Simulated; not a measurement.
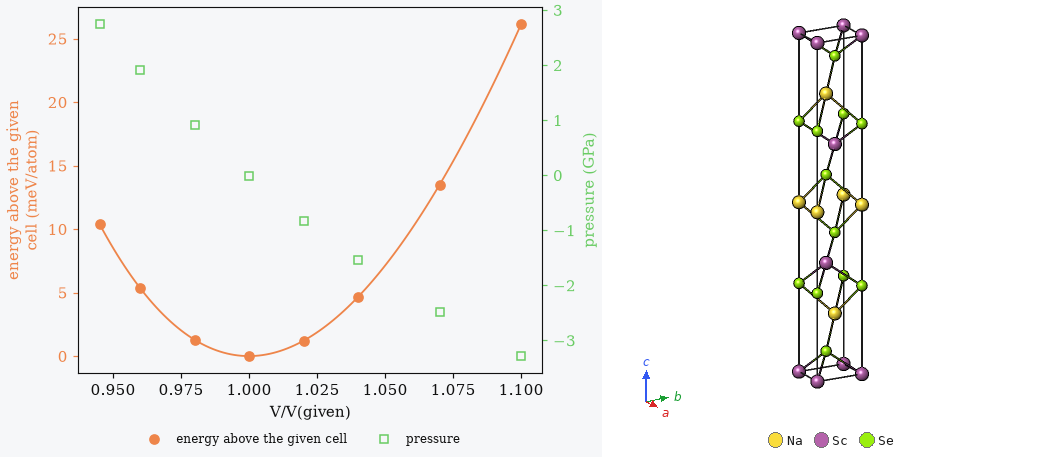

The picture above shows the energy above the given cell and pressure against V/V(given) for NaScSe₂, space group R-3m (No. 166) (cell built by us, not taken from a database). The conventional cell is drawn beside the plot.

Cell as given: a = 7.324 Å, b = 7.324 Å, c = 7.324 Å, α = 31.21°, β = 31.21°, γ = 31.21°; 4 atoms.

How it was computed, with an electronic-structure code: plane-wave density functional theory, PAW datasets, Gaussian smearing 0.05 eV: equation of state, the given cell scaled in volume with shape and atoms relaxed at each volume (as far as symmetry leaves them free); third-order Birch-Murnaghan fit. Level: PBE, no spin polarisation.

- PAW set: soft_2
- wave cutoff: 420 eV
- k mesh: 10×10×10

V(given) is 23.41 Å³/atom.

The numbers behind the figure:

```json
{"V/V(given)": "0.945", "energy above the given cell (meV/atom)": "10.40", "pressure (GPa)": "2.748"}
{"V/V(given)": "0.960", "energy above the given cell (meV/atom)": "5.34", "pressure (GPa)": "1.920"}
{"V/V(given)": "0.980", "energy above the given cell (meV/atom)": "1.28", "pressure (GPa)": "0.906"}
{"V/V(given)": "1.000", "energy above the given cell (meV/atom)": "0.00", "pressure (GPa)": "-0.005"}
{"V/V(given)": "1.020", "energy above the given cell (meV/atom)": "1.22", "pressure (GPa)": "-0.834"}
{"V/V(given)": "1.040", "energy above the given cell (meV/atom)": "4.66", "pressure (GPa)": "-1.537"}
{"V/V(given)": "1.070", "energy above the given cell (meV/atom)": "13.50", "pressure (GPa)": "-2.486"}
{"V/V(given)": "1.100", "energy above the given cell (meV/atom)": "26.16", "pressure (GPa)": "-3.285"}
```

Wall times with 4 atoms in the input, where recorded: PBE fixed-volume relaxation (7 runs), 35 to 42 s each; PBE single point, 52 s. They ran on 2 threads of Arm Neoverse V2. Launch command: `dft run input.yaml --threads 2 --pin off --max-ram 2662MiB --backend cpu --events-out ev --progress --plain --runs-dir out`. This isn't a like-for-like benchmark. The hosts were shared with other jobs. The program was a development build.
